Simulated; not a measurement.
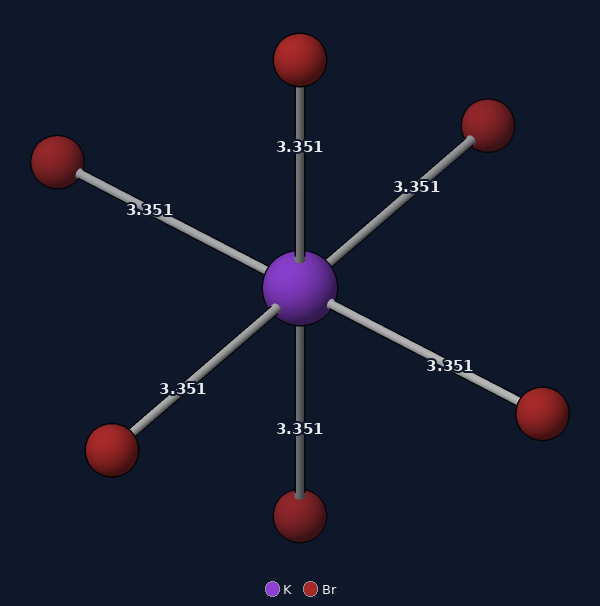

The surroundings of site K1 (at 0.000, 0.000, 0.000) in KBr in space group Fm-3m, with bond lengths in Å.

The cell is taken from the geometry relaxed with DFT, PBE, PAW with the program's default frozen-core files, scalar-relativistic; the starting structure was generated, so it need not be a known form of this composition.

```yaml
crystal:
  lattice:
    - [6.70129, 0.00000, 0.00000]
    - [0.00000, 6.70129, 0.00000]
    - [0.00000, 0.00000, 6.70129]
  atoms:
    - { symbol: K, position: [0.00000, 0.00000, 0.00000] }
    - { symbol: Br, position: [0.50000, 0.00000, 0.00000] }
    - { symbol: K, position: [0.00000, 0.50000, 0.50000] }
    - { symbol: Br, position: [0.50000, 0.50000, 0.50000] }
    - { symbol: K, position: [0.50000, 0.00000, 0.50000] }
    - { symbol: Br, position: [0.00000, 0.00000, 0.50000] }
    - { symbol: K, position: [0.50000, 0.50000, 0.00000] }
    - { symbol: Br, position: [0.00000, 0.50000, 0.00000] }
```

Bond valence s = exp((R0 − d)/b), R0 fitted to published crystal structures with b = 0.37 Å; R0 in Å: K+–Br 2.661.

### Calculate the bond-valence sum of K1 from the bonds drawn.

6 × 0.155 = 0.93 v.u., against a formal valence of 1: a close match.

### And over the whole structure?

```csv
site,"x, y, z",formal valence,bond-valence sum,difference
K1,"0.000, 0.000, 0.000",+1,0.93,-0.07
Br1,"0.500, 0.000, 0.000",−1,0.93,-0.07
```

These sums include all anions within 5 Å. The global instability index (root mean square of the differences over all atoms) is 0.07 v.u.: little strain. Cells relaxed with PBE tend to have slightly long bonds, which would lower such sums; a cell held at other lengths needn't follow.

Run time: the run behind this (2 atoms in its input) needed 21 s (wall time) on one thread (processor not recorded). The program was a development build.
